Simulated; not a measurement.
System: Pt, space group Fm-3m (No. 225) (one of a set of cubic test structures, which need not be the stable phase).

Calculation (development build): equation of state of a cubic crystal from periodic Kohn-Sham density functional theory without spin, third-order Birch-Murnaghan fit to the free energies; pressure corrected for the finite basis. Level: HSE06.

- structure type: fcc
- atoms in cell: 1
- space group number: 225
- lattice centring: face-centred primitive
- k mesh: 6×6×6
- occupation method: Fermi–Dirac
- occupation width: 0.1 eV
- wave cutoff: 570 eV
- datasets: hand-made PAW
- density tolerance: 1e-10 eV
- bands: 13
- density cutoff ratio: 4
- search for lower states: default
- exchange singularity: regularized

What does the calculation give for the energy above the lowest point and pressure against volume? The volume takes the values 14.39, 14.86, 15.33, 15.80, 16.27 Å³/atom.

A third-order Birch–Murnaghan fit gives V0 = 14.98 Å³/atom, B0 = 281 GPa. The energy above the lowest point is 21.3 meV/atom at volume 14.39 Å³/atom and 78.6 meV/atom at 16.27 Å³/atom; the lowest computed point is at volume 14.86 Å³/atom (0.0 meV/atom), and no other minimum shows among the points. The pressure falls from 12.7 GPa at volume 14.39 Å³/atom to −17.8 GPa at 16.27 Å³/atom, and changes sign near 14.99 Å³/atom.

```tsv
volume (Å³/atom)	energy above the lowest point (meV/atom)	pressure (GPa)
14.39	21.3	12.7
14.86	0.0	2.2
15.33	6.2	-6.1
15.80	33.9	-12.6
16.27	78.6	-17.8
```

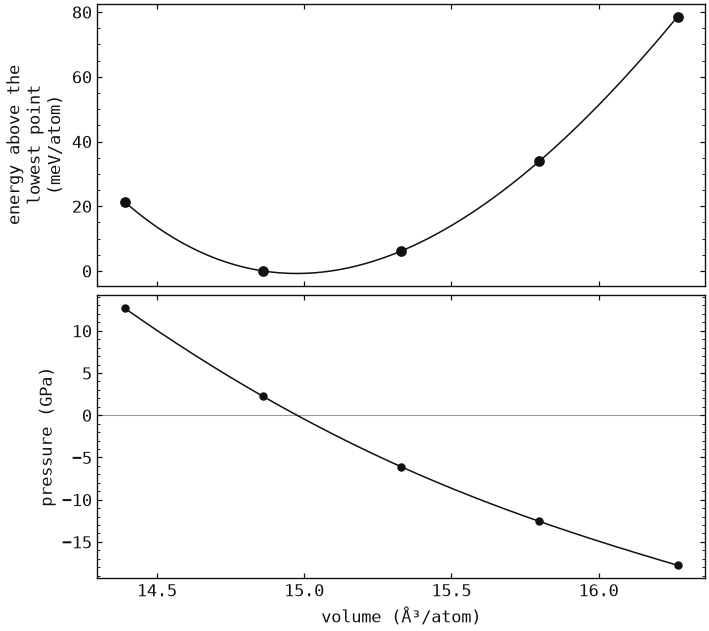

Note: coarse k-mesh, values are not converged in k.
